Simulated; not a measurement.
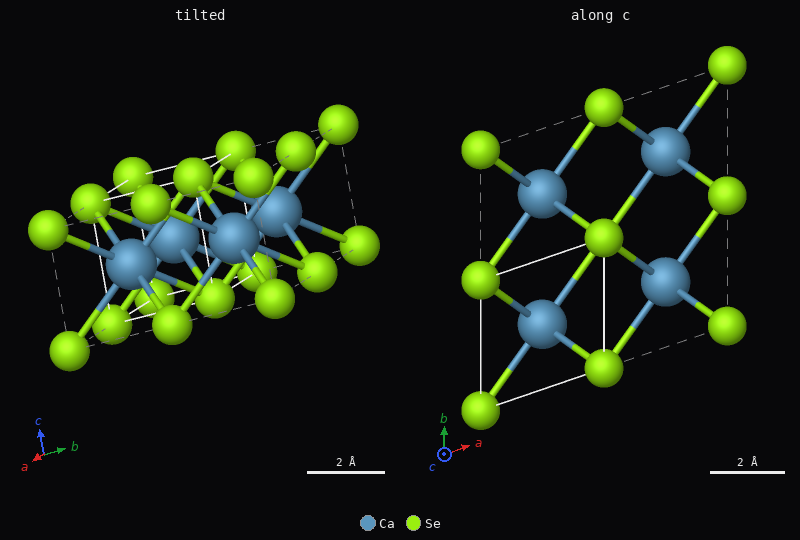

Ball-and-stick model, viewed slightly off an axis and along the c axis. The solid frame is a single simulation cell within a 2×2×1 block.

Full input:
```yaml
crystal:
  lattice:
    - [0.0, 2.9342653778, 2.904922724]
    - [2.9342653778, 0.0, 2.904922724]
    - [2.9342653778, 2.9342653778, 0.0]
  atoms:
    - { symbol: Ca, position: [0.5, 0.5, 0.5] }
    - { symbol: Se, position: [0.0, 0.0, 0.0] }
basis:
  ecutwfc: 420
  ecutrho_ratio: 4
kpoints:
  mp_grid: { grid: [10, 10, 10] }
hamiltonian:
  xc: pbesol
scf:
  occupations: { method: gaussian, width: 0.05 }
output:
  forces: true
  stress: true
  eigenvalues: true
```

Level of theory and settings: DFT PBEsol, scalar-relativistic, plane waves, PAW, E_cut = 420 eV, k-grid 10×10×10, Gaussian smearing of 0.05 eV, no spin polarisation.

Question: Is the electronic structure metallic or gapped?

Answer: A semiconductor at this level, with a gap of 1.84 eV on the k-mesh (the true edges may lie between mesh points, so the gap can be somewhat smaller).

Question: How far is the cell from zero pressure?

Answer: The computed pressure is 0.5 GPa (compressed: it would expand). The stress isn't hydrostatic: its largest component is 1.3 GPa in size.

Starting structure: a structure type known for this compound. The cell was then strained or its atoms displaced on purpose. It went into a calculation with the program.

Time and hardware: the PBEsol single point behind this (2 atoms in its input) took 2.3 s (wall time) on 4 threads (processor not recorded). The program was a development build.
